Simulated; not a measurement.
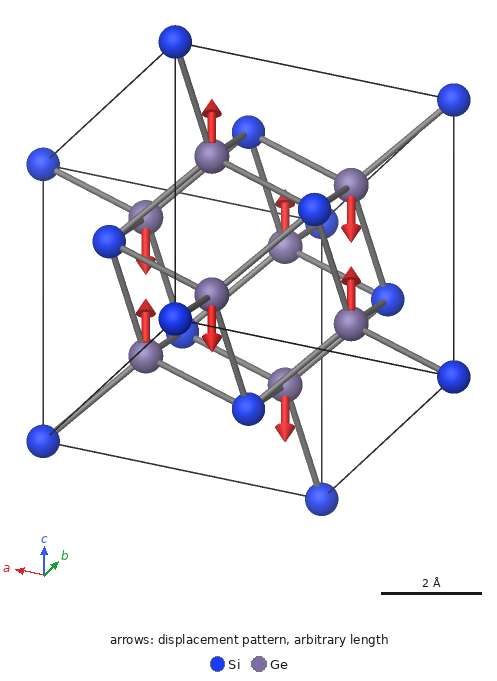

The lowest optical mode of crystalline SiGe2 (a generated structure), space group Fm-3m (No. 225), at the zone centre. The red arrows give the relative displacements of the atoms. The picture is a ball-and-stick view of the conventional cell (4 times the calculation's cell), seen from a free direction. Lengths and directions refer to the drawn axes.

Method: DFT PBE, scalar-relativistic, plane waves, PAW.

Input
```yaml
crystal:
  lattice:
    - [0.0, 3.1101384213, 3.1101384213]
    - [3.1101384213, 0.0, 3.1101384213]
    - [3.1101384213, 3.1101384213, 0.0]
  atoms:
    - { symbol: Si, position: [0.0, 0.0, 0.0] }
    - { symbol: Ge, position: [0.75, 0.75, 0.75] }
    - { symbol: Ge, position: [0.25, 0.25, 0.25] }
basis:
  ecutwfc: 420
kpoints:
  mp_grid: { grid: [12, 12, 12] }
hamiltonian:
  xc: pbe
scf:
  occupations: { method: fermi_dirac, width: 0.15 }
output:
  eigenvalues: true
phonons:
  method: dfpt
  eigenvectors: true
```

The frequencies depend somewhat on the k-mesh and the smearing.

> Is the structure stable against all modes at this point?

Yes: this softest mode has a real frequency, and so have all others here. That speaks for this wave vector alone: the rest of the zone isn't judged here. This is the T₂g mode (triply degenerate; one member of the set is drawn) at 15.9 meV, the lowest optical level, Raman-active by symmetry. The Si atoms stay at rest; atoms of one kind move against one another, with no net shift of their sublattice.

Run time: the PBE phonon run behind this took 48 s of wall time on one thread (processor not recorded). The program was a development build.
